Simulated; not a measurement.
System: Gd₂SO₂, space group P-3m1 (No. 164) (cell built by us, not taken from a database).

The given structure:
```xyz
5
Lattice="3.9238 0.0000 0.0000 -1.9619 3.3981 0.0000 0.0000 0.0000 6.8048" Properties=species:S:1:pos:R:3 pbc="T T T"
Gd    0.0000    2.2654    1.9198
Gd    1.9619    1.1327    4.8850
O     0.0000    2.2654    4.2808
O     1.9619    1.1327    2.5240
S     0.0000    0.0000    0.0000
```

Input of one of the runs behind the figure:
```
crystal:
  lattice:
    - [3.9237162329, 0.0, 0.0]
    - [-1.9618581165, 3.398037935, 0.0]
    - [0.0, 0.0, 6.8049774917]
  atoms:
    - { symbol: Gd, position: [0.3333333333, 0.6666666667, 0.2814012462], spin: 7.56 }
    - { symbol: Gd, position: [0.6666666667, 0.3333333333, 0.7185987574], spin: -7.56 }
    - { symbol: O, position: [0.3333333333, 0.6666666667, 0.6294271659] }
    - { symbol: O, position: [0.6666666667, 0.3333333333, 0.3705728317] }
    - { symbol: S, position: [0.0, 0.0, -1.2e-09] }
basis:
  ecutwfc: 420
  ecutrho_ratio: 4
kpoints:
  mp_grid: { grid: [8, 8, 4] }
hamiltonian:
  xc: blyp
  hubbard:
    sites:
      - { species: Gd, l: f, u_eff: 6.0, starting_ns: start.occupation_matrices }
    ns_hold: { iters: 6 }
scf:
  occupations: { method: gaussian, width: 0.05 }
  lower_state_search: "off"
output:
  forces: true
  stress: true
  eigenvalues: true
  populations: true
magnetization:
  spin_polarized: true
relax:
  f_tol: 0.01
  max_steps: 40
  cell: { stress_tol: 0.1, fix: [volume] }
```

Launched with:
```bash
dft run input.yaml --threads 8 --pin off --max-ram 12288MiB --backend cpu --events-out ev --progress --plain --runs-dir out
```

Calculation: plane-wave density functional theory, PAW datasets, Gaussian smearing 0.05 eV: equation of state, the given zero-pressure cell scaled in volume with shape and atoms relaxed (as far as symmetry leaves them free). Level: BLYP, collinear spin. Hubbard U_eff: Gd 6 eV. The state reached is antiferromagnetic.

| setting | value |
| --- | --- |
| exact exchange fraction | 0 |
| fraction rule | fixed |
| exchange screening | 0 1/Å |
| wave cutoff | 420 eV |
| k mesh | 8×8×4 |

V(given) is 18.15 Å³/atom.

What does the calculation give for the energy above the given cell and pressure against V/V(given)? The V/V(given) takes the values 0.96, 0.98, 1.00, 1.02, 1.04.

The energy above the given cell is 10.28 meV/atom at V/V(given) 0.96 and 8.81 meV/atom at 1.04; the lowest computed point is at V/V(given) 1.00 (0.00 meV/atom). The pressure falls from 4.69 GPa at V/V(given) 0.96 to −3.75 GPa at 1.04, and changes sign near 1.00. The bulk modulus is 105 GPa. The bulk modulus pressure slope is 4.44.

```json
{"V/V(given)": "0.96", "energy above the given cell (meV/atom)": "10.28", "pressure (GPa)": "4.69"}
{"V/V(given)": "0.98", "energy above the given cell (meV/atom)": "2.50", "pressure (GPa)": "2.23"}
{"V/V(given)": "1.00", "energy above the given cell (meV/atom)": "0.00", "pressure (GPa)": "0.01"}
{"V/V(given)": "1.02", "energy above the given cell (meV/atom)": "2.28", "pressure (GPa)": "-1.98"}
{"V/V(given)": "1.04", "energy above the given cell (meV/atom)": "8.81", "pressure (GPa)": "-3.75"}
```

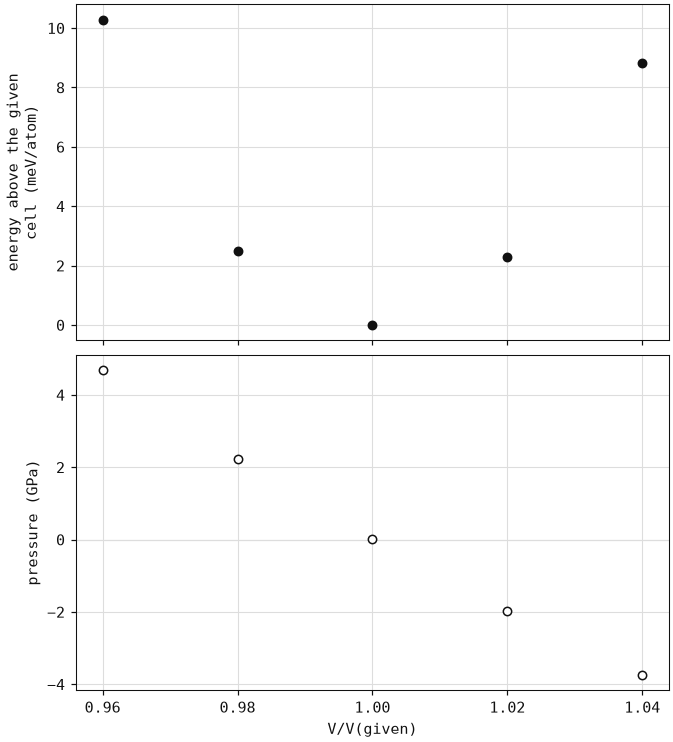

Note: no spin-orbit coupling, which matters for these elements; state of the open shells carried from another run.

Time and hardware: 5 of the runs behind this (BLYP+U fixed-volume relaxation; inputs of 5 atoms) needed 22 to 31 s of wall time each (median 30 s), on 8 threads of Arm Neoverse V1. The hosts were shared with other jobs. The program was a development build.
